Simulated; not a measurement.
A series of calculations on S$_{33}$Mg$_{31}$

## 1. Relaxation

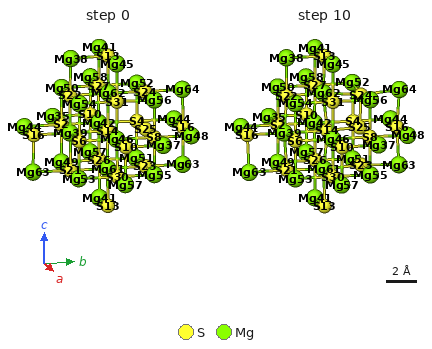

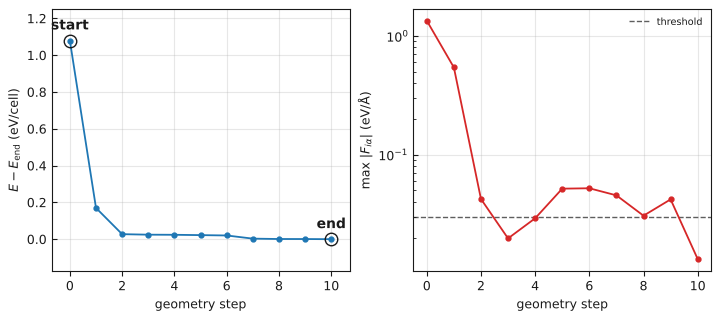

First and last geometry of a relaxation of a defect cell of composition S₃₃Mg₃₁ (cell charge +2), with the history of the run. Style: ball-and-stick. Shown: the atoms within 5.8 Å of the atom that moves most (axes of the cell of the calculation (origin shifted)), slightly off an axis.

Computed with DFT, PBEsol, PAW, plane waves. Set-up: plane-wave cutoff 420 eV; k-point mesh 1 × 1 × 1; mesh shifted by (0.25, 0.25, 0.25); no spin polarisation; atoms relaxed in a fixed cell; force threshold 0.03 eV/Å; at most 80 steps.

Question: What do the curves and the structures tell?

Answer: It converged. The atom that moves furthest is S14 (0.24 Å along +b). By element the largest moves are S 0.24 Å, Mg 0.15 Å. The cell stays as it was. Among the contacts that change: S14–Mg39 2.613 → 2.978 Å, S14–S25 2.617 → 2.272 Å, S24–S25 2.584 → 2.253 Å, S4–Mg37 2.660 → 2.978 Å. Bond angles that change, for instance: S14–Mg62–S24 90.3° → 77.8°, S4–Mg42–S14 88.7° → 78.0°, Mg42–S4–Mg44 178.6° → 168.8°. Over 10 geometry steps the energy falls by 1.080 eV per cell of the calculation. The largest force component goes from 1.3 to 0.013 eV/Å. The forces were under the threshold at step 3 (counted from 0), but the run went on from there. Cost: 8 s on 1 × NVIDIA GB200 with 8 threads of Arm Neoverse-V2, peak memory 1.8 GiB.

Limits of the set-up: the cell is charged, on a uniform background, and energies carry no finite-size correction.

## 2. Relaxation

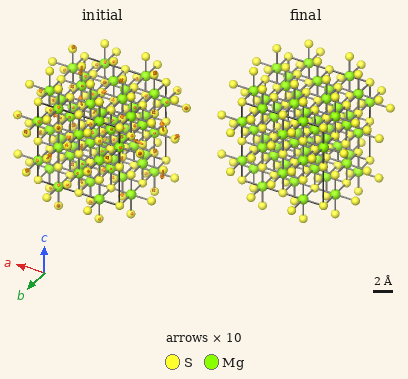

The structure of a defect cell of composition S33Mg31 (cell charge −1) before (left) and after (right) a relaxation, at one scale. The orange arrows give the displacements, 10 times their true length.

The picture is a ball-and-stick view of the cell of the calculation (origin shifted), seen from a free direction.

Method: DFT, PBEsol, PAW, plane waves. Settings: plane-wave cutoff 420 eV; k-point mesh 1 × 1 × 1; mesh shifted by (0.25, 0.25, 0.25); collinear spin; atoms relaxed in a fixed cell; force threshold 0.03 eV/Å; at most 80 steps.

What changed between the two?

An S atom moves most: 0.16 Å roughly along −a. By element the largest moves are S 0.16 Å, Mg 0.05 Å. The cell stays as it was. Near-neighbour distances that change, for instance: Mg–S 2.660 → 2.464 Å, Mg–S 2.622 → 2.464 Å, Mg–S 2.590 → 2.465 Å, Mg–S 2.701 → 2.589 Å. Among the angles between lasting bonds that change: S–Mg–S 88.7° → 96.4°, Mg–S–Mg 179.9° → 173.7°, S–Mg–S 90.3° → 96.2°. Over 3 geometry steps the energy falls by 0.672 eV per cell of the calculation. The largest force component goes from 1.1 to 0.017 eV/Å.

Limits of the set-up: the cell is charged, on a uniform background, and energies carry no finite-size correction.

## 3. Defect

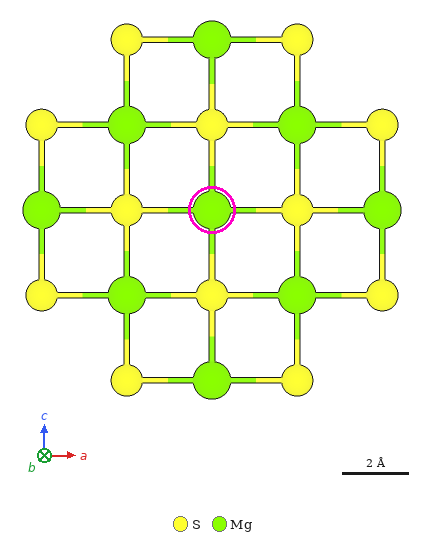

Perfect MgS. The picture is a ball-and-stick view of the atoms within 6.0 Å of one point, in a slice 3.4 Å thick across the line of sight, seen along the b axis.

Method: DFT, PBEsol, PAW, plane waves. Settings: plane-wave cutoff 420 eV; k-point mesh 1 × 1 × 1; mesh shifted by (0.25, 0.25, 0.25); collinear spin. Fermi-Dirac smearing of 0.01 eV. A uniform background neutralises the charged cell. The axes drawn are those of the host's conventional cell.

A magnesium atom is replaced by sulfur at the ringed place, in charge state +3. The supercell has 64 sites, and the atoms are relaxed at the host's cell.

> How do the neighbours respond?

In the host the Mg atom has 6 S at 2.59 Å; the S atom ends with 6 S at 2.26 to 2.58 Å. Of the host's atoms, a sulfur atom moves furthest from its site, by 0.23 Å. The S atom itself moves about 0.17 Å from where it was put, the exact value depending on how a shift of the host is counted. The cell's net moment is 0.86 μB.

The relaxed defect, seen from the same direction:

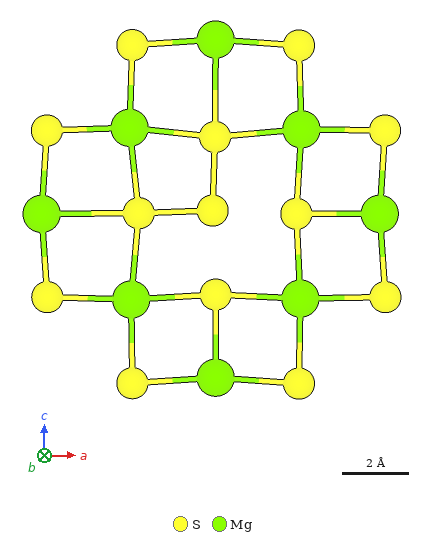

Limits of the set-up: the cell is charged, on a uniform background, and energies carry no finite-size correction.

## 4. Defect

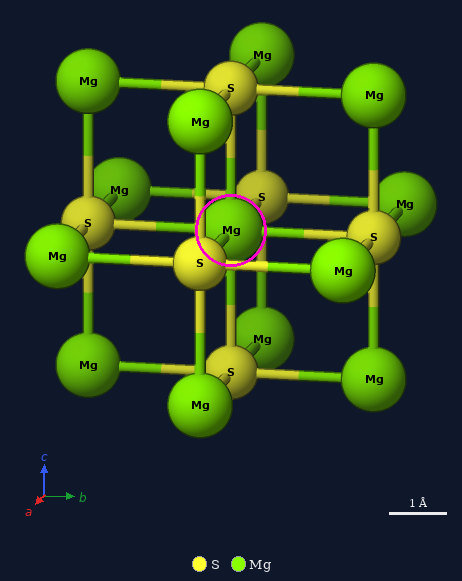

Perfect MgS. The picture is a ball-and-stick view of the atoms within 3.8 Å of one point, seen slightly off an axis.

Computed with DFT, PBEsol, PAW, plane waves. (plane-wave cutoff 420 eV; k-point mesh 1 × 1 × 1; mesh shifted by (0.25, 0.25, 0.25); collinear spin) Fermi-Dirac smearing of 0.01 eV. A uniform background neutralises the charged cell. The axes drawn are those of the host's conventional cell.

A magnesium atom is replaced by sulfur at the ringed place, in charge state −1. The supercell has 64 sites, and the atoms are relaxed at the host's cell.

How do the neighbours respond?

Answer. In the host the Mg atom has 6 S at 2.59 Å; the S atom ends with 6 S at 2.71 to 2.72 Å. Of the host's atoms, a sulfur atom moves furthest from its site, by 0.13 Å. The cell's net moment is 3.00 μB.

The relaxed defect, seen from the same direction:

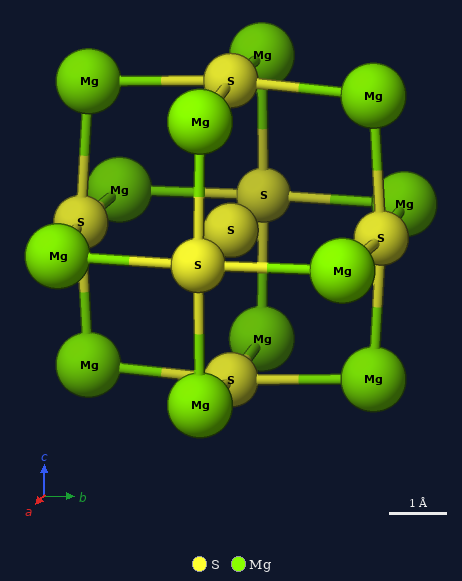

Limits of the set-up: the cell is charged, on a uniform background, and energies carry no finite-size correction.
